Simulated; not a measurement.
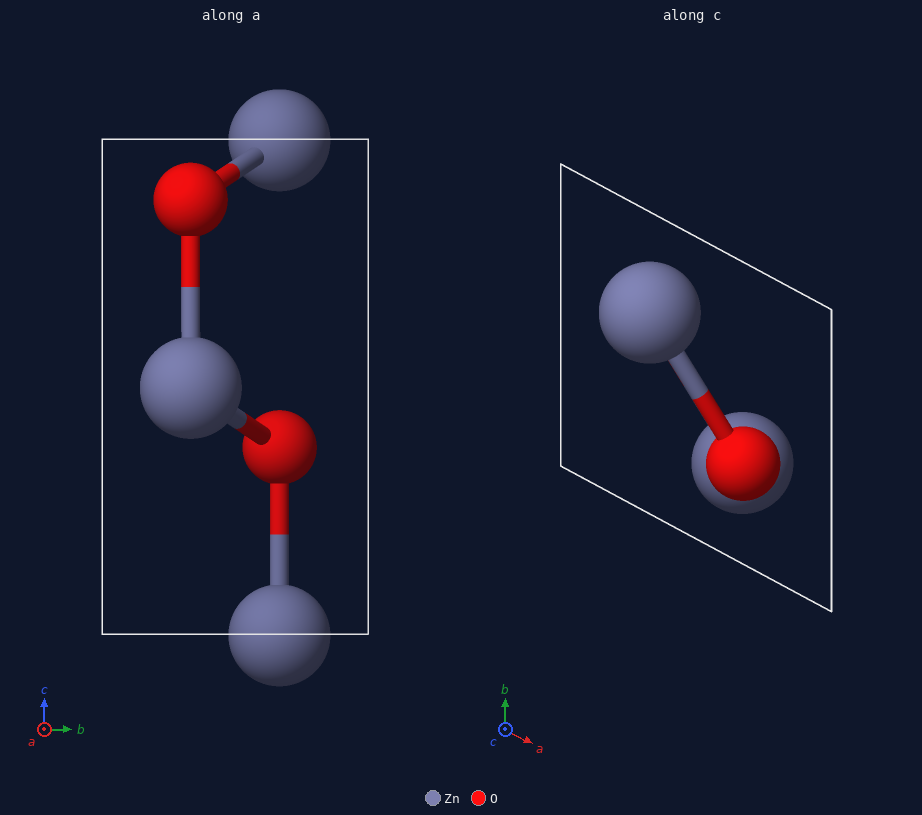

Shown here is a ball-and-stick view of the crystal, taken along the a axis and along the c axis. The frame is the simulation cell; atoms at its boundary are shown with their periodic copies.

The program read this input:
```yaml
crystal:
  lattice:
    - [3.2353408696, 0.0647068174, 0.0]
    - [-1.5616326872, 2.7695339743, 0.0]
    - [0.0, 0.0, 5.2109518159]
  atoms:
    - { symbol: Zn, position: [0.3289014957, 0.6664893855, -0.0023400589] }
    - { symbol: Zn, position: [0.6710985043, 0.3335106145, 0.4976599411] }
    - { symbol: O, position: [0.3262315219, 0.6673813778, 0.3773400589] }
    - { symbol: O, position: [0.6737684781, 0.3326186222, 0.8773400589] }
kpoints:
  mp_grid: { grid: [12, 12, 6] }
  band_path:
    path:
      - [0.0, 0.0, 0.0]
      - [0.5, 0.0, 0.0]
      - [0.3333333333, 0.3333333333, 0.0]
      - [0.0, 0.0, 0.5]
      - [0.5, 0.0, 0.5]
      - [0.3333333333, 0.3333333333, 0.5]
    npoints: 1
hamiltonian:
  xc: pbe
scf:
  occupations: { method: fermi_dirac, width: 0.02 }
  n_extra_bands: 5
output:
  forces: true
  stress: true
  eigenvalues: true
```
Run as:
```sh
dft run input.yaml --threads 2 --pin off --max-ram 2211MiB --backend cpu --events-out ev --progress --plain --runs-dir out
```

Electronic-structure method: DFT, PBE, plane waves, PAW. Parameters: a basis cut at 420 eV, k-mesh 12×12×6, Fermi-Dirac smearing of 0.02 eV, no spin polarisation.

> What does the calculation say: metal or gapped?

A semiconductor at this level, with a gap of 0.76 eV, direct.

> How far is the cell from zero pressure?

The computed pressure is 6.0 GPa (compressed: it would expand).

The starting point was a structure type filled with these elements by a generator (whether the compound takes this form wasn't checked). The cell was then strained or its atoms displaced on purpose. A calculation with the program used it as input.

At this level of theory the cell isn't at rest (compressed, at 6 GPa), so its distances can differ from those at equilibrium, the more so the softer the solid.

The PBE single point behind this (4 atoms in its input) took 15 s of wall time on 2 threads of Arm Neoverse V2. The host was shared, and the program was a development build.
